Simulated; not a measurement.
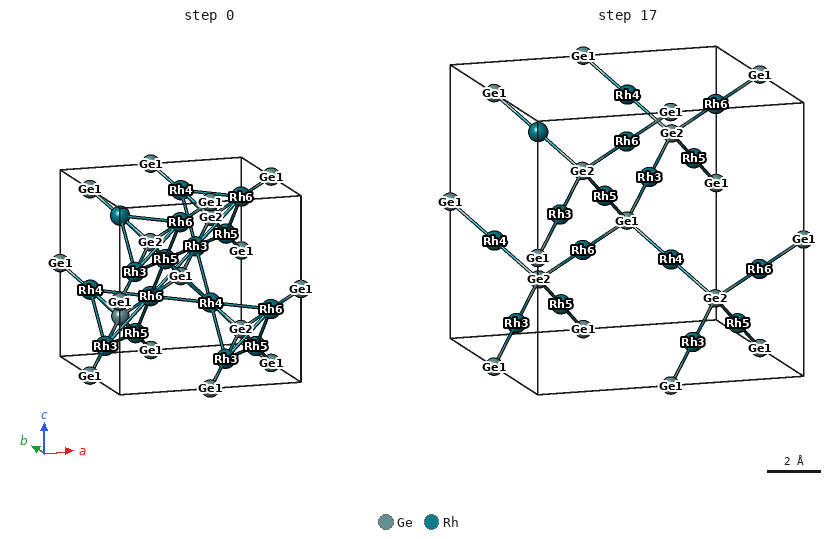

The structure of crystalline GeRh$_{2}$ (built on the beta-cristobalite_227 type) (coarse preliminary run) before (left) and after (right) a relaxation, at one scale.

Style: ball-and-stick. Shown: the conventional cell (4 times the calculation's cell), slightly off an axis. Lengths and directions refer to the drawn axes.

Case: beta-cristobalite type (Fd-3m, No. 227).

The calculation used DFT PBE, scalar-relativistic, plane waves, PAW.

Input
```yaml
crystal:
  lattice:
    - [0.0, 3.6303950619, 3.6303950619]
    - [3.6303950619, 0.0, 3.6303950619]
    - [3.6303950619, 3.6303950619, 0.0]
  atoms:
    - { symbol: Ge, position: [0.5, 0.5, 0.5] }
    - { symbol: Ge, position: [0.75, 0.75, 0.75] }
    - { symbol: Rh, position: [0.625, 0.625, 0.625] }
    - { symbol: Rh, position: [0.125, 0.625, 0.625] }
    - { symbol: Rh, position: [0.625, 0.625, 0.125] }
    - { symbol: Rh, position: [0.625, 0.125, 0.625] }
basis:
  ecutwfc: 420
kpoints:
  mp_grid: { grid: [4, 4, 4] }
hamiltonian:
  xc: pbe
scf:
  occupations: { method: gaussian, width: 0.1 }
  lower_state_search: "off"
output:
  forces: true
  stress: true
  eigenvalues: true
relax:
  adjacent_minimum: "off"
  f_tol: 0.04
  max_steps: 70
  cell: { stress_tol: 0.4 }
```

Run as
```bash
dft run input.yaml --threads 1 --pin off --max-ram 2560MiB --backend cpu --events-out ev --progress --plain --runs-dir out
```

**Summarise the run.**

The atoms keep their places relative to the cell (all moves are under 0.005 Å). Cell: a = b = c 7.261 → 10.653 Å (+46.7 %). Volume +215.8 %. Among the contacts that change: Rh3–Rh4 2.567 → 3.766 Å, Ge1–Rh3 1.572 → 2.306 Å. Bonds break: Rh3–Rh4 (2.57 → 3.77 Å), Rh3–Rh5 (2.57 → 3.77 Å), Rh3–Rh6 (2.57 → 3.77 Å), Rh4–Rh5 (2.57 → 3.77 Å). The space group stays Fd-3m (No. 227). Over 14 accepted moves (17 points after the start) the energy falls by 98.774 eV per cell of the calculation. All forces vanish by symmetry, so only the cell relaxes. The pressure goes from 432.33 to −0.02 GPa. The SCF was repeated 3 times at an unchanged geometry on a basis and grid sized afresh for the cell, which shifted the energy by 5.828 eV per cell of the calculation at most. Cost: 2 min on 1 thread of Arm Neoverse V1, with other jobs on the host, peak memory 0.56 GiB.
